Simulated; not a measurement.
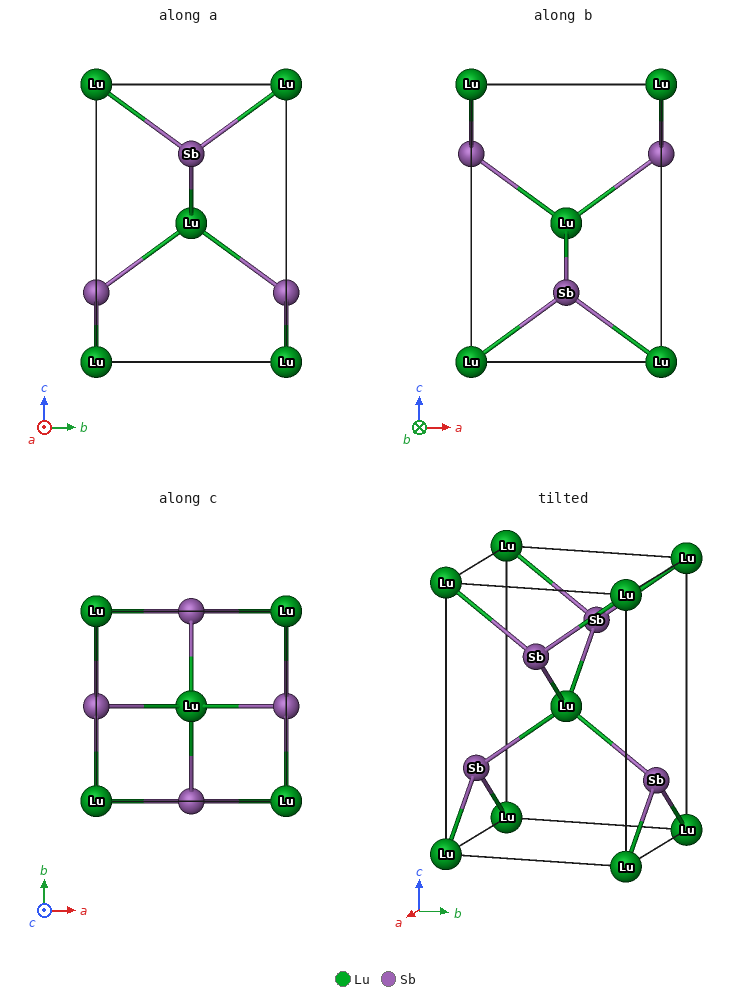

Shown here is a ball-and-stick view of the crystal, taken along the a axis, along the b axis, along the c axis and slightly off an axis. One conventional unit cell is framed, with atoms on its boundary repeated.

Lattice parameters: a = 4.6563 Å, b = 4.6563 Å, c = 6.8041 Å, α = 90.000°, β = 90.000°, γ = 90.000°.

Write the structure as a CIF with its space group and independent sites.

```cif
data_structure
_symmetry_space_group_name_H-M 'I -4 m 2'
_symmetry_Int_Tables_number 119
_cell_length_a 4.6563
_cell_length_b 4.6563
_cell_length_c 6.8041
_cell_angle_alpha 90.000
_cell_angle_beta 90.000
_cell_angle_gamma 90.000
_cell_volume 147.52
loop_
_atom_site_label
_atom_site_type_symbol
_atom_site_symmetry_multiplicity
_atom_site_Wyckoff_symbol
_atom_site_fract_x
_atom_site_fract_y
_atom_site_fract_z
_atom_site_occupancy
Lu1 Lu 2 a 0.0000 0.0000 0.0000 1
Sb1 Sb 2 d 0.5000 0.0000 0.2500 1
```

It goes back to a structure type filled with these elements by a generator (whether the compound takes this form wasn't checked). The cell was then strained or its atoms displaced on purpose. It went into a calculation with the program.

Timing: the PBE single point behind this (2 atoms in its input) took 1.7 s on 4 threads (processor not recorded). The command was `dft run input.yaml --threads 4 --pin off --max-ram 3686MiB --backend cpu --events-out ev --progress --plain --runs-dir out`. The program was a development build.
